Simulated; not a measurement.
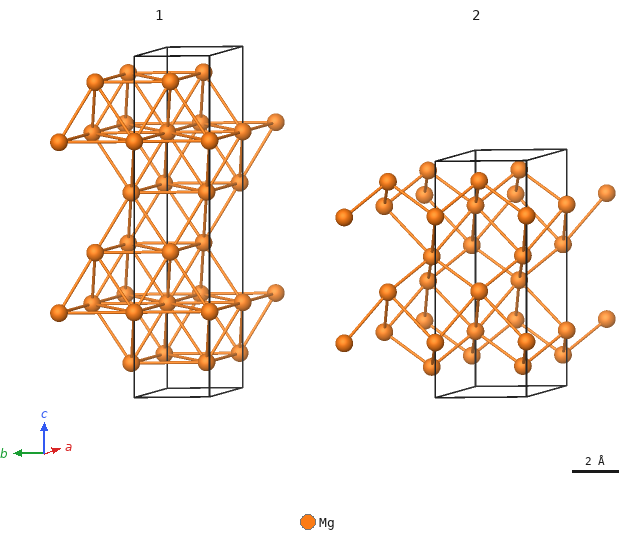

Two geometries of solid Mg (built on the Sb_166 type) (coarse preliminary run), drawn at one scale. One is the start of a relaxation, the other its converged end. Style: ball-and-stick. Shown: the conventional cell (3 times the calculation's cell), repeated 2 × 2 × 1 with one cell outlined, from a free direction. Lengths and directions refer to the drawn axes.

Theory: DFT PBE, scalar-relativistic, plane waves, PAW. (plane-wave cutoff 420 eV; k-point mesh 6 × 6 × 6; occupations gaussian; smearing width 0.1 eV; no spin polarisation; cell and atoms relaxed; force threshold 0.04 eV/Å; at most 70 steps)

Which geometry has the lower energy?

Structure 1 is the relaxed one. Case: Sb type (R-3m, No. 166). The largest moves relative to the cell, 0.24 Å, are those of Mg atoms. Cell: a = b 3.974 → 3.282 Å (−17.4 %), c 10.378 → 14.981 Å (+44.4 %). Volume −1.6 %. Among the contacts that change: Mg–Mg 3.974 → 3.282 Å, Mg–Mg 2.683 → 3.128 Å, Mg–Mg 3.090 → 3.141 Å. Among the angles between lasting bonds that change: Mg–Mg–Mg 95.6° → 63.3°, Mg–Mg–Mg 91.7° → 116.9°, Mg–Mg–Mg 80.1° → 63.0°. The space group stays R-3m (No. 166). The energy falls by 0.999 eV per cell of the calculation in 13 accepted moves (15 points after the start). Largest force component: 1.3 eV/Å at the start, 0.029 eV/Å at the end. The pressure goes from 5.97 to −0.01 GPa. At 2 points the geometry stayed and the basis and grid were re-selected for the new cell (energy shift of 65.7 meV per cell of the calculation at most each time).

Run time: the PBE cell relaxation behind this (2 atoms in its input) took 17 s on one thread (processor not recorded). The program was a development build.
